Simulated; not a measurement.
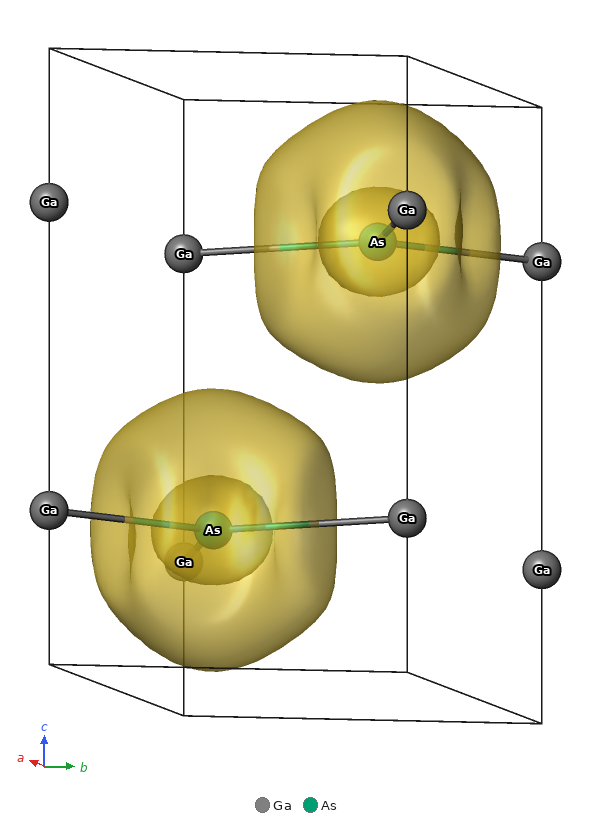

Figure 1: GaAs. Isosurface of the ELF at 0.55 (yellow), seen at an oblique angle. Core shells and regions of very low density are left out. Sticks mark near contacts.

Space group P6₃/mmc; a structure generated by program, which may or may not match a known phase.

Computed with DFT PBE+D3(BJ), scalar-relativistic, plane waves, PAW.

In a PAW calculation such maps are meaningful between the atoms, not at the nuclei.

The calculation's input:

```
crystal:
  lattice:
    - [4.080160111, 0.0, 0.0]
    - [-2.0400800555, 3.5335223076, 0.0]
    - [0.0, 0.0, 7.0315408252]
  atoms:
    - { symbol: Ga, position: [0.0, 0.0, 0.75] }
    - { symbol: Ga, position: [0.0, 0.0, 0.25] }
    - { symbol: As, position: [0.3333333333, 0.6666666667, 0.75] }
    - { symbol: As, position: [0.6666666667, 0.3333333333, 0.25] }
basis:
  ecutwfc: 420
kpoints:
  mp_grid: { grid: [12, 12, 8] }
hamiltonian:
  xc: pbe
  dispersion: d3bj
scf:
  occupations: { method: gaussian, width: 0.1 }
output:
  forces: true
  stress: true
  eigenvalues: true
  write_density: true
  write_potential: true
  elf: true
  volumetric_format: npy
relax:
  adjacent_minimum: "off"
  f_tol: 0.01
  max_steps: 80
  cell: { stress_tol: 0.05 }
```

Command:

```sh
dft run input.yaml --threads 1 --pin off --max-ram 2560MiB --backend cpu --events-out ev --progress --plain --runs-dir out
```

Below, planes, directions and counts refer to the conventional cell (a = 4.08 Å, b = 4.08 Å, c = 7.03 Å, α = 90.00°, β = 90.00°, γ = 120.00°).

The fields are those of the relaxed geometry.

Question: Where are the electrons localised?

Answer: The surface consists of two regions on As in which the atom's valence shell and bonds are merged, counted in one cell of 4 atoms. Any copies at cell faces, edges or corners count once. Profiles from the grid: Ga–As (2.36 Å): the ELF is about 0.70 at the midpoint.

Question: Does the calculation give a band gap?

Answer: It has no gap at the Fermi level at this level of theory.

Cost: the PBE+D3(BJ) cell relaxation behind this (4 atoms in its input) needed 76 s on one thread of Arm Neoverse N1, with a peak memory of 0.54 GiB. The host was shared with other jobs. The program was a development build.
